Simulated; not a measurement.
## Electronic structure of MoS in real space

Input

```
crystal:
  lattice:
    - [0.0, 2.6672146116, 2.6672146116]
    - [2.6672146116, 0.0, 2.6672146116]
    - [2.6672146116, 2.6672146116, 0.0]
  atoms:
    - { symbol: Mo, position: [0.0, 0.0, 0.0] }
    - { symbol: S, position: [0.25, 0.25, 0.25] }
basis:
  ecutwfc: 500
kpoints:
  mp_grid: { grid: [14, 14, 14] }
hamiltonian:
  xc: r2scan
scf:
  occupations: { method: gaussian, width: 0.1 }
  lower_state_search: "off"
output:
  forces: true
  stress: true
  eigenvalues: true
  write_density: true
  write_potential: true
  elf: true
  volumetric_format: npy
```

Command:

```sh
dft run input.yaml --threads 1 --pin off --max-ram 2560MiB --backend cpu --events-out ev --progress --plain --runs-dir out
```

Below, planes, directions and counts refer to the conventional cell (a = 5.33 Å, b = 5.33 Å, c = 5.33 Å, α = 90.00°, β = 90.00°, γ = 90.00°).

Space group F-43m; started from the zinc blende prototype, which need not be the ambient phase; computed without spin polarisation.

Method: DFT r2SCAN, scalar-relativistic, plane waves, PAW.

In a PAW calculation such maps are meaningful between the atoms, not at the nuclei.

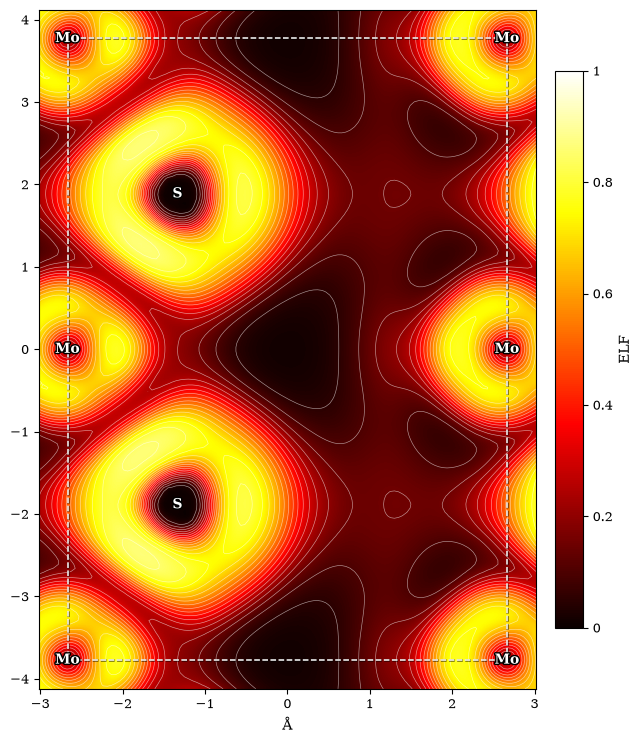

Figure 1. ELF on the (011) plane of the conventional cell.

Question: Read the bonding off the picture.

Answer: The plane passes through Mo and S nuclei.
Mo–S (2.31 Å): the ELF peaks at about 0.85 in the valence shell of S, 0.8 Å from its nucleus, and is about 0.40 at the midpoint.
The features right at Mo lie inside the PAW spheres, where the map follows smoothed inner orbitals and isn't to be read closely.

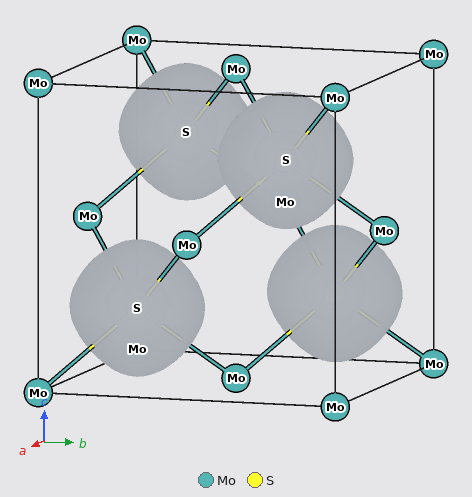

Figure 2. Isosurface of the ELF at 0.65 (grey), seen slightly off an axis. Core shells and regions of very low density are left out. Sticks mark near contacts.

Question: Describe the localisation domains.

Answer: At this value the surface marks out four regions wrapped around S (the valence shell of each), counted in one cell of 8 atoms. Regions shared between cells count once.

Question: Does the calculation give a band gap?

Answer: It has no gap at the Fermi level in this calculation; for some compounds with open d or f shells that is a failure of the functional, or of the magnetic order tried, and not a property.

Run time: the r2SCAN single point behind this (2 atoms in its input) took 4.7 s of wall time on one thread of AMD EPYC 9R45 (Zen 5), with a peak memory of 0.54 GiB. The host was shared, so the time is rough. The program was a development build.
